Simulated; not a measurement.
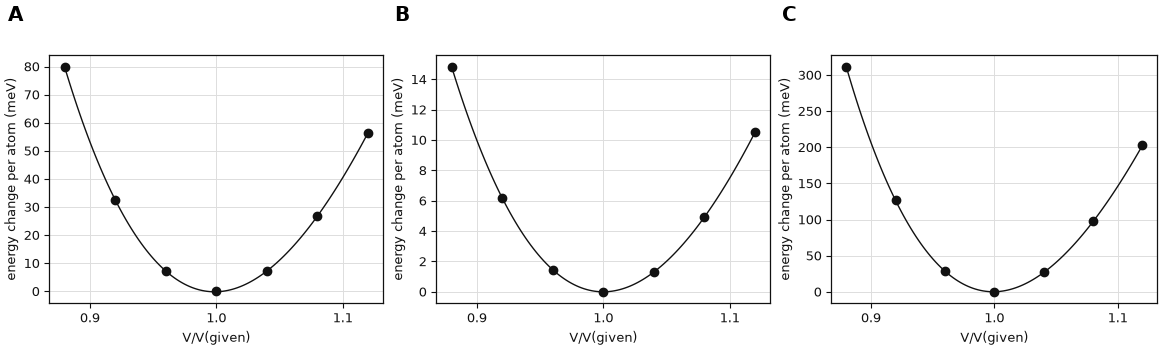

Each panel shows the energy change per atom against V/V(given) for one of these solids: Li, R-3m (No. 166), 20.2 Å³/atom; Os, Im-3m (No. 229), 14.4 Å³/atom; P, Im-3m (No. 229), 13.7 Å³/atom.

Computed with an electronic-structure code: plane-wave DFT, scalar-relativistic PAW made under PBE with cores redone for the functional, no dispersion; the given relaxed cell is scaled uniformly, energy at zero smearing counts from the unscaled cell, pressure at the given Fermi-Dirac smearing is positive in compression. Level: PBEsol, no spin polarisation.

> Match the panels to the solids.

A is P (energy change per atom from 0.00 meV to 79.93 meV, V0 13.67 Å³/atom, B0 108 GPa); B is Li (energy change per atom from 0.00 meV to 14.83 meV, V0 20.21 Å³/atom, B0 13.6 GPa); C is Os (energy change per atom from 0 meV to 311 meV, V0 14.35 Å³/atom, B0 384 GPa).

Timing: 21 timed runs behind this (PBEsol equation of state) needed 0.54 to 4.2 s of wall time each (median 0.89 s), on 2 threads of Arm Neoverse V1 (where recorded). Some hosts were shared, so the times are rough. The program was a development build.
